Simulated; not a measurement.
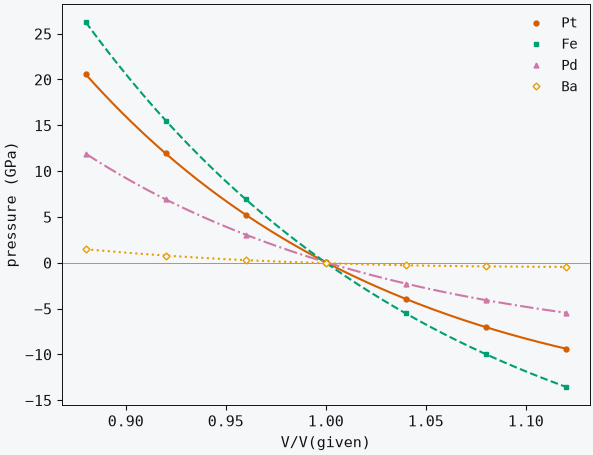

Figure. Pressure against V/V(given), with one curve for each element, for Ba, Fe, Pd and Pt (all in space group Fd-3m (No. 227)).

Settings that differ: Pt: k mesh 11×11×11; Fe: k mesh 13×13×13; Pd: k mesh 11×11×11; Ba: k mesh 8×8×8; V(given) differs: Pt 24.13 Å³/atom, Fe 14.49 Å³/atom, Pd 24.53 Å³/atom, Ba 57.39 Å³/atom.

The fitted equilibrium volumes, smallest first, are Fe 14.46, Pt 24.08, Pd 24.51, Ba 56.31 Å³/atom. The fitted bulk moduli, smallest first, are Ba 9, Pd 66, Pt 114, Fe 155 GPa. For Pt, the pressure falls from 20.56 GPa at V/V(given) 0.88 to −9.38 GPa at 1.12, and changes sign near 1.00. For Fe, the pressure falls from 26.26 GPa at V/V(given) 0.88 to −13.54 GPa at 1.12, and changes sign near 1.00. For Pd, the pressure falls from 11.90 GPa at V/V(given) 0.88 to −5.46 GPa at 1.12, and changes sign near 1.00.

Method: plane-wave DFT, scalar-relativistic PAW made under PBE with cores redone for the functional, no dispersion; the given relaxed cell is scaled uniformly, energy at zero smearing counts from the unscaled cell, pressure at the given Fermi-Dirac smearing is positive in compression. Level: PBE, no spin polarisation.

| setting | value |
| --- | --- |
| wave cutoff | 420 eV |
| smearing width | 0.1 eV |

Caveats: held non-magnetic: a magnetic state may lie lower (Fe).

Timing: 28 timed runs behind this (PBE equation of state; inputs of 2 atoms) took 2.8 to 6.1 s of wall time each (median 4.3 s), on one thread of Intel Xeon Platinum 8259CL (Skylake/Cascade Lake). Launch command: `dft run input.yaml --threads 1 --pin off --max-ram 3584MiB --backend cpu --events-out ev --progress --plain --runs-dir out`. The hosts were shared with other jobs. The program was a development build.
